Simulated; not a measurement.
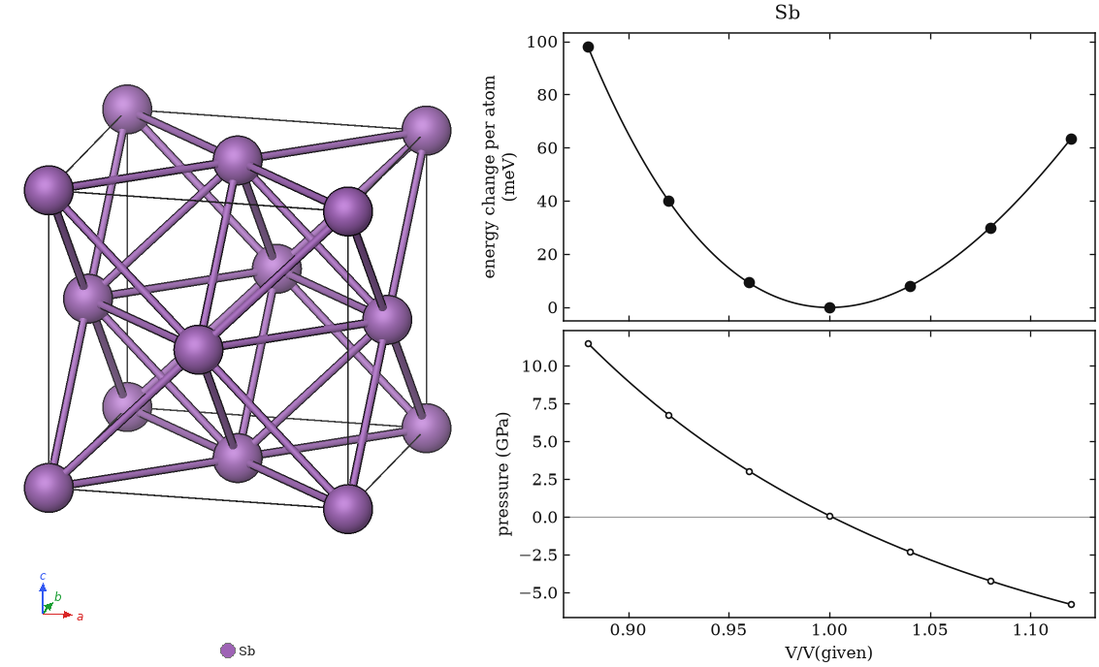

Energy change per atom and pressure against V/V(given) for Sb, space group Fm-3m (No. 225). The conventional cell is drawn beside the plot.

V(given) is 26.16 Å³/atom.

A third-order Birch–Murnaghan fit gives V0 = 26.16 Å³/atom, B0 = 66.2 GPa and B′ = 4.4. The energy change per atom is 98.08 meV at V/V(given) 0.88 and 63.39 meV at 1.12; the lowest computed point is at V/V(given) 1.00 (0.00 meV), and no other minimum shows. The pressure falls from 11.48 GPa at V/V(given) 0.88 to −5.79 GPa at 1.12, and changes sign near 1.00.

Calculation: plane-wave DFT, scalar-relativistic PAW made under PBE with cores redone for the functional, no dispersion; the given relaxed cell is scaled uniformly, energy at zero smearing counts from the unscaled cell, pressure at the given Fermi-Dirac smearing is positive in compression. Level: PBEsol, no spin polarisation.

wave cutoff 420 eV; smearing width 0.1 eV; k mesh 13×13×13.

Cell as given: a = 3.332 Å, b = 3.332 Å, c = 3.332 Å, α = 60.00°, β = 60.00°, γ = 60.00°; 1 atom.

Run times: 7 timed runs behind this (PBEsol equation of state) needed 0.91 to 1.4 s of wall time each (median 0.94 s), on 2 threads (processor not recorded). The program was a development build.
